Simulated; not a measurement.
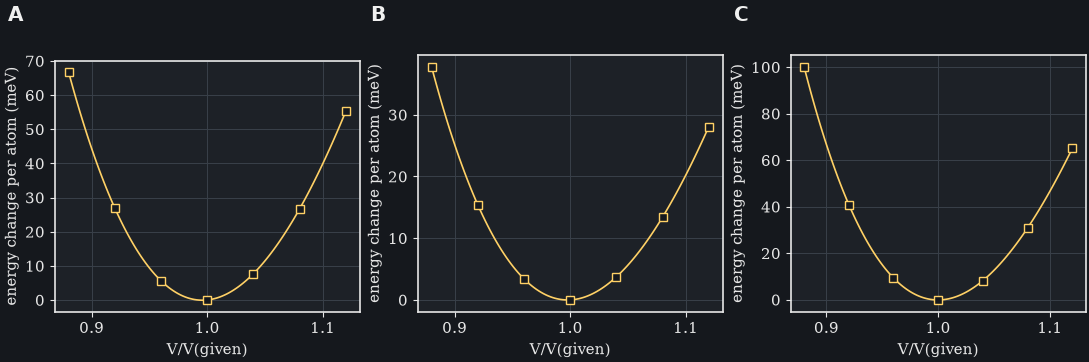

Each panel shows the energy change per atom against V/V(given) for one of these solids: Sb, Fm-3m (No. 225), 25.7 Å³/atom; Sc, Im-3m (No. 229), 22.8 Å³/atom; Yb, Fm-3m (No. 225), 29.7 Å³/atom.

Computed with an electronic-structure code: plane-wave DFT, scalar-relativistic PAW made under PBE with cores redone for the functional, no dispersion; the given relaxed cell is scaled uniformly, energy at zero smearing counts from the unscaled cell, pressure at the given Fermi-Dirac smearing is positive in compression. Level: LDA, no spin polarisation.

Question: Match the panels to the solids.

Answer: A is Sc (energy change per atom from 0.00 meV to 66.77 meV, V0 22.68 Å³/atom, B0 59.2 GPa); B is Yb (energy change per atom from 0.00 meV to 37.77 meV, V0 29.6 Å³/atom, B0 24.2 GPa); C is Sb (energy change per atom from 0 meV to 100 meV, V0 25.7 Å³/atom, B0 69 GPa).

Run times: 21 timed runs behind this took 0.72 to 2.9 s of wall time each (median 1.2 s), on 2 to 4 threads (processor not recorded). The program was a development build.
